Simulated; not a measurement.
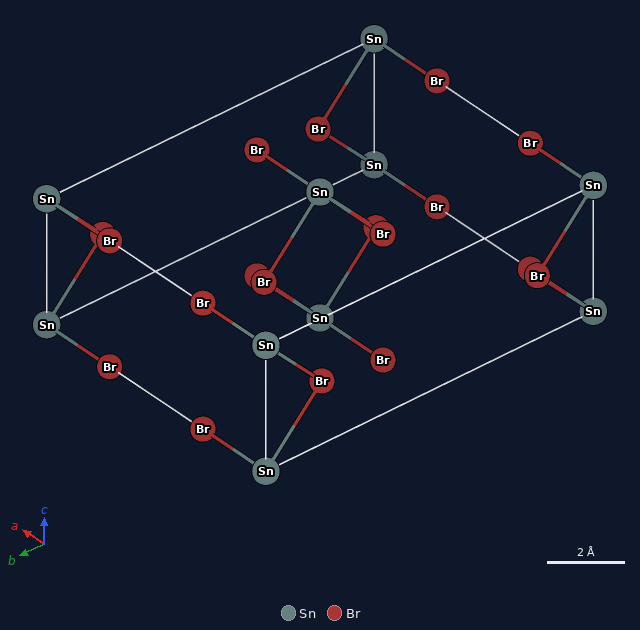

Lattice vibrations of crystalline SnBr4 (a generated structure), space group Cmmm (No. 65), at the zone centre. The picture is a ball-and-stick view of the conventional cell (2 times the calculation's cell), seen from a free direction. Lengths and directions refer to the drawn axes.

These are results of DFT PBE, scalar-relativistic, plane waves, PAW, not measurements.

Input
```yaml
crystal:
  lattice:
    - [4.3938183954, -5.6089674639, 0.0]
    - [4.3938183954, 5.6089674639, 0.0]
    - [0.0, 0.0, 3.9967469456]
  atoms:
    - { symbol: Sn, position: [0.0, 0.0, 0.0] }
    - { symbol: Br, position: [0.7127461016, 0.7127461016, 0.0] }
    - { symbol: Br, position: [0.2872538984, 0.2872538984, 0.0] }
    - { symbol: Br, position: [0.1709351832, 0.8290648168, 0.5] }
    - { symbol: Br, position: [0.8290648168, 0.1709351832, 0.5] }
basis:
  ecutwfc: 420
kpoints:
  mp_grid: { grid: [4, 4, 8] }
hamiltonian:
  xc: pbe
scf:
  occupations: { method: fixed }
output:
  eigenvalues: true
phonons:
  method: dfpt
  dielectric: true
  rigid_motions: translations
  eigenvectors: true
  qmesh: [1, 1, 2]
  temperatures: { t_max: 1000, t_step: 100 }
  qpath:
    path:
      - [[0.0, 0.0, 0.0], [-0.5, 0.5, 0.0], [-0.40341166, 0.59658834, 0.0]]
      - [[0.40341166, 0.40341166, 0.0], [0.0, 0.0, 0.0], [0.0, 0.0, 0.5], [0.40341166, 0.40341166, 0.5]]
      - [[-0.40341166, 0.59658834, 0.5], [-0.5, 0.5, 0.5], [-0.5, 0.5, 0.0]]
      - [[0.0, 0.0, 0.0], [0.0, 0.5, 0.0], [0.0, 0.5, 0.5], [0.0, 0.0, 0.5], [-0.5, 0.5, 0.5]]
    npoints: 8
```

Command:
```bash
dft run input.yaml --threads 1 --pin off --max-ram 2560MiB --backend cpu --events-out ev --progress --plain --runs-dir out
```

Frequencies are those without the non-analytic (LO–TO) term.

**Which optical modes does it have, at what frequencies, and is it stable there?**

The calculation's cell holds 5 atoms, so there are 12 optical modes, in 12 levels. The optical modes span 2B₁g + 2B₁u + B₂g + 2B₂u + B₃g + 2B₃u + 2A_g. The lowest is so near zero that its sign isn't certain.

| level | symmetry | frequency (cm⁻¹) | activity |
| --- | --- | --- | --- |
| 1 | B₁g | 3i | Raman-active |
| 2 | B₁u | 46 | infrared-active |
| 3 | B₂g | 54 | Raman-active |
| 4 | B₂u | 81 | infrared-active |
| 5 | B₃g | 90 | Raman-active |
| 6 | B₁g | 93 | Raman-active |
| 7 | B₃u | 101 | infrared-active |
| 8 | B₁u | 104 | infrared-active |
| 9 | A_g | 144 | Raman-active |
| 10 | A_g | 177 | Raman-active |
| 11 | B₂u | 197 | infrared-active |
| 12 | B₃u | 258 | infrared-active |

The displacement patterns, 6 of the levels:

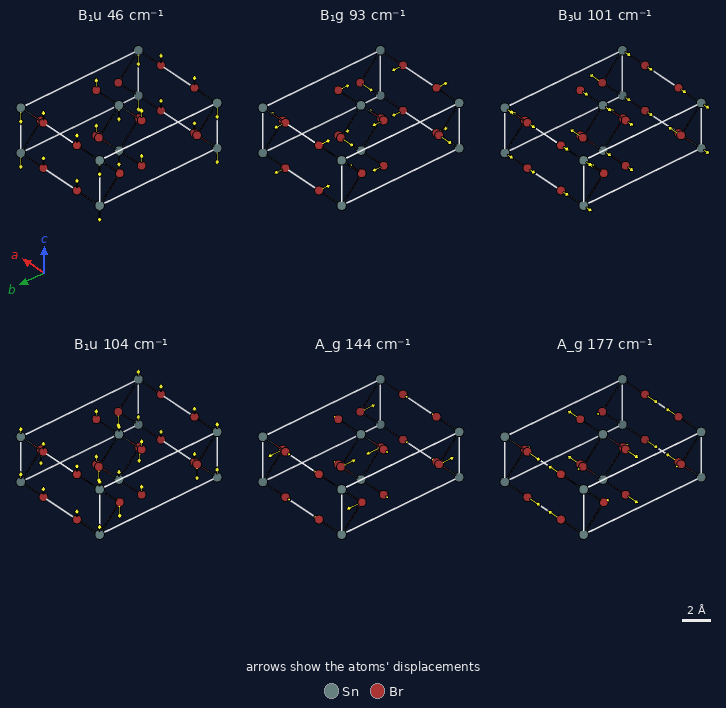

Run time: the PBE phonon run behind this took 13 min of wall time on one thread of Arm Neoverse V1, with a peak memory of 1.8 GiB. The host was shared, so the time is rough. The program was a development build.
